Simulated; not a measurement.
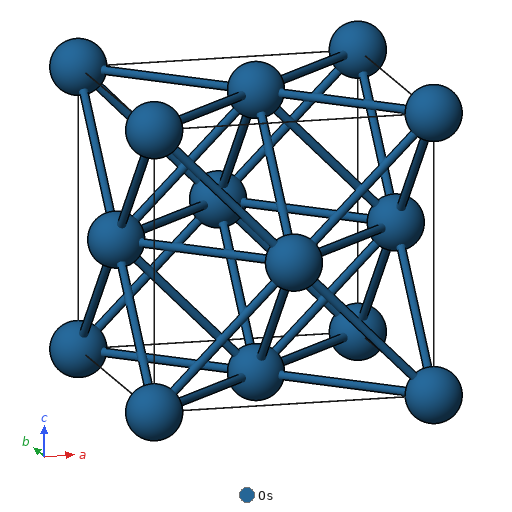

System: Os, space group Fm-3m (No. 225). The picture shows the conventional cell.

The given structure:
```
CELL_PARAMETERS angstrom
0.00000 1.93349 1.93349
1.93349 0.00000 1.93349
1.93349 1.93349 0.00000
ATOMIC_POSITIONS crystal
Os 0.00000 0.00000 0.00000
```

One of the inputs:
```
crystal:
  lattice:
    - [0.0, 1.9073631197, 1.9073631197]
    - [1.9073631197, 0.0, 1.9073631197]
    - [1.9073631197, 1.9073631197, 0.0]
  atoms:
    - { symbol: Os, position: [0.0, 0.0, 0.0] }
hamiltonian:
  xc: revpbe
  pseudopotentials:
    kind: paw
    paw:
      Os: "pseudopotentials/Os.paw"
basis:
  ecutwfc: 420
  fft_grid_basis: typed
kpoints:
  mp_grid: { grid: [16, 16, 16], shift: [0, 0, 0] }
magnetization:
  spin_polarized: false
scf:
  occupations: { method: fermi_dirac, width: 0.1 }
  lower_state_search: "off"
output:
  stress: true
```

Computed with an electronic-structure code: plane-wave DFT, scalar-relativistic PAW made under PBE with cores redone for the functional, no dispersion; the given relaxed cell is scaled uniformly, energy at zero smearing counts from the unscaled cell, pressure at the given Fermi-Dirac smearing is positive in compression. Level: revPBE, no spin polarisation.

- wave cutoff: 420 eV
- smearing width: 0.1 eV
- k mesh: 16×16×16

V(given) is 14.46 Å³/atom.

Describe the result: the energy change per atom against V/V(given). The V/V(given) takes the values 0.88, 0.92, 0.96, 1.00, 1.04, 1.08, 1.12.

A third-order Birch–Murnaghan fit gives V0 = 14.44 Å³/atom, B0 = 380 GPa and B′ = 4.8. The energy change per atom is 309 meV at V/V(given) 0.88 and 202 meV at 1.12; the lowest computed point is at V/V(given) 1.00 (0 meV).

```tsv
V/V(given)	energy change per atom (meV)
0.88	309
0.92	125
0.96	28
1.00	0
1.04	27
1.08	97
1.12	202
```

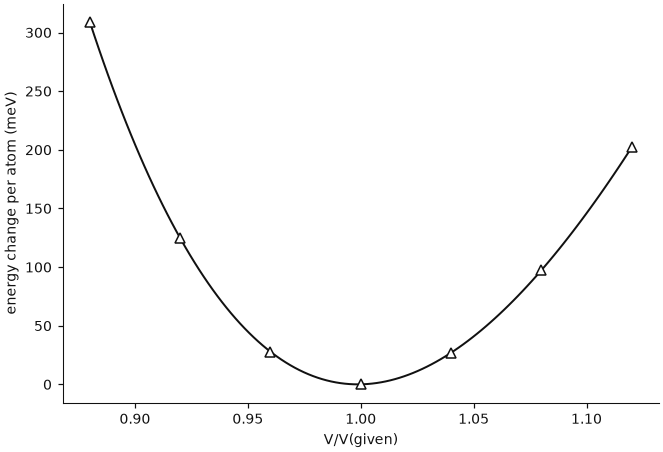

Timing: 7 timed runs behind this (revPBE equation of state) took 0.67 to 0.95 s of wall time each (median 0.69 s), on 2 threads of Arm Neoverse V2. The hosts were shared, and the program was a development build.
